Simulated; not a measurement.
System: B2O3, space group R-3c, 10 atoms in the primitive cell, relaxed with r2SCAN.

Space group R-3c:H (No. 167). a = 4.363 Å, b = 4.363 Å, c = 18.547 Å, α = 90.00°, β = 90.00°, γ = 120.00°
```json
{"atom": "B", "site": "12c", "symmetry": "3.", "x": "0.0000", "y": "0.0000", "z": "0.4156"}
{"atom": "O", "site": "18e", "symmetry": ".2", "x": "0.6213", "y": "0.0000", "z": "0.2500"}
```

Method: PBE, built-in PAW set, no spin polarisation, no spin-orbit coupling, 8×8×8 k mesh, 420 eV cutoff, Fermi-Dirac smearing of 0.02 eV.

What will the density of states look like?

There is a gap; over the k points computed it is 4.72 eV (indirect; the smallest direct gap on the k mesh is 5.18 eV). Within the window shown, the tallest peak of the filled states lies 0.7 eV under the valence-band top, at about 12 states per eV and cell.

LDA, GGA and most meta-GGA functionals understate gaps. The cell is at 5 GPa in this functional. The usual form of B2O3 is a glass or trigonal α-B2O3.

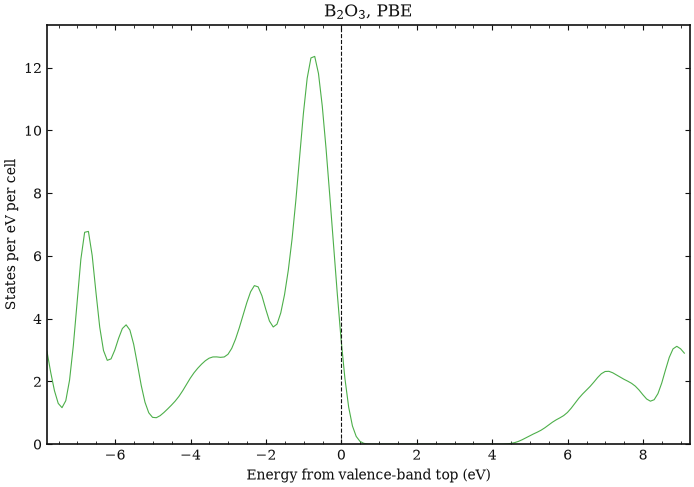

Density of states. Energies are counted from the top of the valence band. The DOS curve is built from the levels of the k mesh with Gaussians 0.55 eV wide, which also blur the band edges; ripples of that width can come from the mesh.

Run time: the PBE band structure behind this (10 atoms in its input) needed 6 s on 2 threads of AMD EPYC 7R13 (Zen 3). Command: `dft run input.yaml --threads 2 --pin off --max-ram 20275MiB --backend cpu --events-out ev --progress --plain --runs-dir out`. The host was shared with other jobs. The program was a development build.
